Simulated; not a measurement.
```xyz
12
Lattice="4.1076 0.0000 0.0000 -2.0538 3.5573 0.0000 0.0000 0.0000 22.9265" Properties=species:S:1:pos:R:3 pbc="T T T"
Rb    0.0000    2.3715    3.8212
Rb    0.0000    0.0000   11.4633
Rb    2.0538    1.1858   19.1054
Gd    0.0000    0.0000    0.0000
Gd    2.0538    1.1858    7.6421
Gd    0.0000    2.3715   15.2844
S     0.0000    0.0000    6.1498
S     2.0538    1.1858   13.7922
S     0.0000    2.3715   21.4343
S     2.0538    1.1858    1.4923
S     0.0000    2.3715    9.1344
S     0.0000    0.0000   16.7767
```

Space group R-3m; started from the NaFeO2 prototype; Hubbard U of 5 eV on Gd f only; spin-polarised.

All numbers below come from an electronic-structure code, DFT PBE+U, scalar-relativistic, plane waves, PAW.

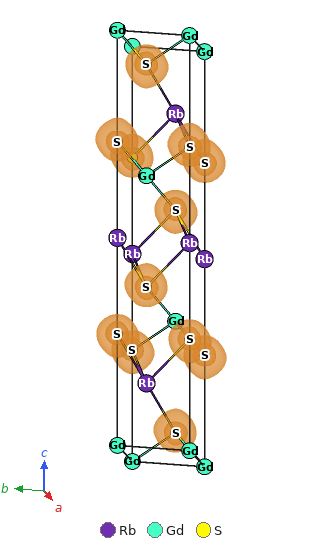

RbGdS2. Isosurface of the ELF at 0.8 (orange), seen at an oblique angle. Core shells and regions of very low density are left out. Sticks mark near contacts.

Q: Identify the bonds, lone pairs and shells in this picture.

A: The ELF exceeds this value in six regions wrapped around S (the valence shell of each), counted in one cell of 12 atoms. Any copies at cell faces, edges or corners count once.

Values along some short contacts:
Gd–S (2.80 Å): the ELF peaks at about 0.85 in the valence shell of S, 0.8 Å from its nucleus, and drops to about 0.15 between the two atoms; no localised pair shows between them. Rb–S (3.32 Å): the ELF peaks at about 0.85 in the valence shell of S, 0.9 Å from its nucleus, and drops to about 0.05 between the two atoms; a closed-shell, largely ionic contact.

Q: Which magnetic arrangement did the calculation end in?

A: Parallel moments, as they must be, since the calculation's own cell holds one magnetic site; site moments Gd: +7.0 μB (×3) in one cell of 12 atoms.

Q: Does the calculation give a band gap?

A: It is gapped, with a Kohn–Sham gap of 2.0 eV at the computed k-points, an upper bound to the gap of this method.

Cost: a run of the PBE+U single point behind this (4 atoms in its input) took 17 s (wall time) on 4 threads of Arm Neoverse V2, with a peak memory of 1.1 GiB. Command: `dft run input.yaml --threads 4 --pin off --max-ram 9216MiB --backend cpu --events-out ev --progress --plain --runs-dir out`. The host was shared, so the time is rough. The program was a development build.
